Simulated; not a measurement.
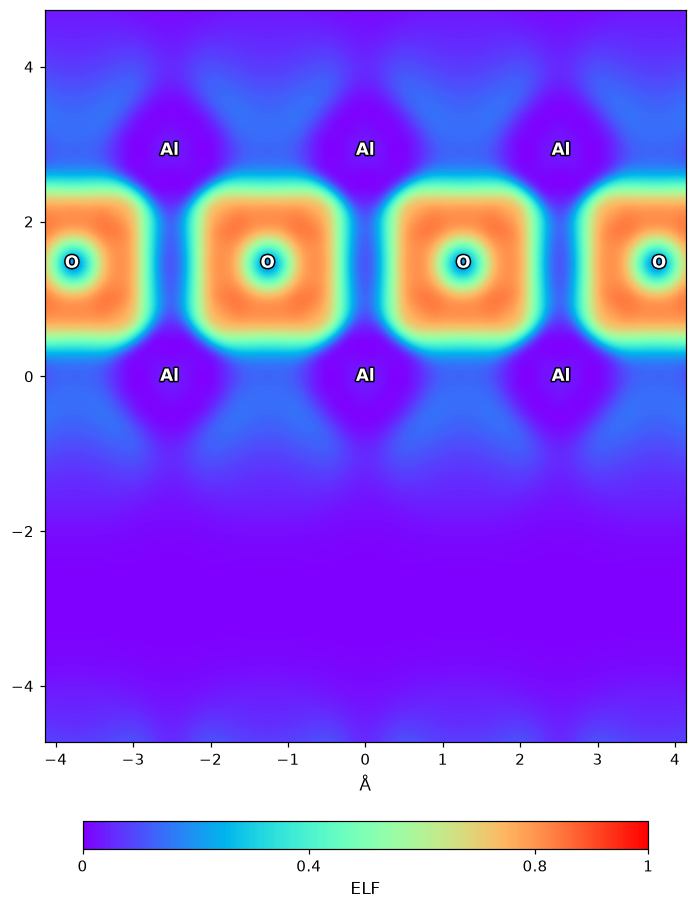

The picture shows: Al2O3. ELF on the (110) plane of the conventional cell.

Space group P6/mmm; a structure generated by program, which may or may not match a known phase.

All numbers below come from DFT PBE, scalar-relativistic, plane waves, PAW.

Q: Interpret the plot.

A: The plane passes through Al and O nuclei.
Al–O (1.93 Å): the ELF peaks at about 0.85 in the valence shell of O, 0.7 Å from its nucleus, and is about 0.75 at the midpoint.
Al–Al (2.53 Å): the ELF is about 0.15 at the midpoint; no shared electron pair shows on this line.

Q: Does the calculation give a band gap?

A: It is gapped, with a Kohn–Sham gap of 3.6 eV on the k-point mesh (the band edges may lie off the mesh, which would make the gap smaller).

Cost: the PBE cell relaxation behind this (5 atoms in its input) took 9 s of wall time on one thread of Arm Neoverse V2, with a peak memory of 0.33 GiB. The host was shared with other jobs. The program was a development build.
